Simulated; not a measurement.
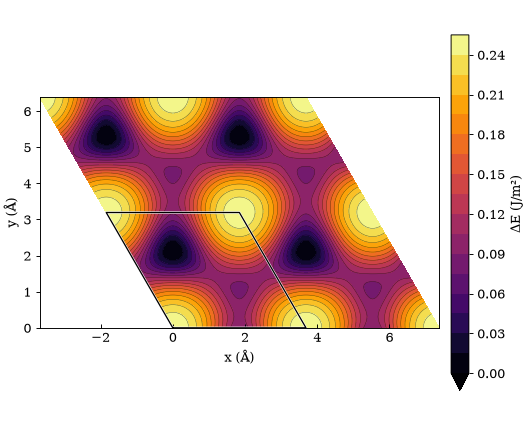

A bilayer of two TiTe₂ sheets of the 1H type, the upper one turned by 180 degrees about the normal (6 atoms in the cell). 
- The upper layer of a bilayer is slid over the lower one; relaxed at each slide: the heights of all atoms; the origin of the map has Te6 above Te2.
- Places are given modulo a cell vector. The map is drawn in real space over the plane of the slide.
- Grid: 6 × 6 points; 10 points were computed and 26 follow by symmetry.
- Energies are in J/m², from the lowest grid point.
- The calculation used DFT PBE+D3(BJ), scalar-relativistic, plane waves, PAW. Settings: cutoff 420 eV, k-mesh 9×9×1, gaussian smearing 0.05 eV, no spin polarisation.

In the figure: filled contours, the outline of one cell of the 2 × 2 shown. Between grid points the surface is interpolated.

The lowest grid point is at (2/6, 4/6) of the cell vectors. A higher local minimum lies near (4/6, 2/6) of the cell vectors (0.085 J/m² above the lowest at that grid point). The highest grid point, (0/6, 0/6) of the cell vectors, lies 0.251 J/m² above the lowest. On the interpolated surface the easiest way out of the lowest well to the well at (4/6, 2/6) of the cell vectors passes a barrier of about 0.1 J/m². Facing atoms of the upper layer at the lowest point: Te above a hollow, the Ti behind them above Ti; at the highest: Te above Te. The relaxed distance between the facing planes is 2.94 Å at the lowest and 3.78 Å at the highest point.

The scan is repeated rigidly (the distance between the facing planes is held at 3.73 Å); all else is set up alike. At a held distance the lowest stacking need not be the one that binds best once the distance relaxes.

> How does the landscape change?

The lowest place stays at (2/6, 4/6) of the cell vectors. The span from the lowest to the highest grid point shrinks from 0.251 to 0.104 J/m². The easiest pass out of the lowest well goes from about 0.1 to about 0.015 J/m² on the interpolated surfaces. Higher wells of the new map: (4/6, 2/6) of the cell vectors, 0.009 J/m² up (that grid point lay 0.085 J/m² up before). In the new map: facing atoms of the upper layer at the lowest point: Te above a hollow, the Ti behind them above Ti; at the highest: Te above Te.

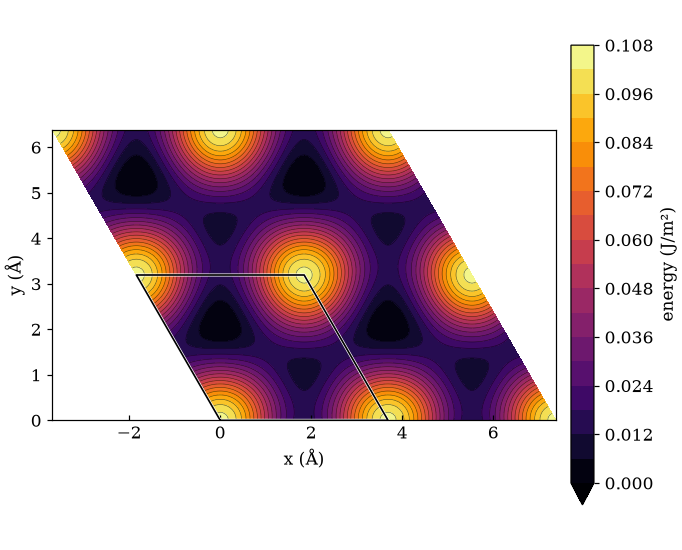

The map after the change, on a colour scale of its own. In the figure: filled contours, the outline of one cell of the 2 × 2 shown. Between grid points the surface is interpolated.

Time and hardware: of two timed runs behind this (inputs of 6 atoms), the shorter took 5.2 min of wall time and the longer 28 min, on one thread of Intel Xeon 6975P-C (Granite Rapids) or Intel Xeon Platinum 8488C (Sapphire Rapids). Launch command: `dft run input.yaml --threads 1 --pin off --max-ram 3072MiB --backend cpu --events-out ev --progress --plain --runs-dir out`. The hosts were shared with other jobs. The program was a development build.
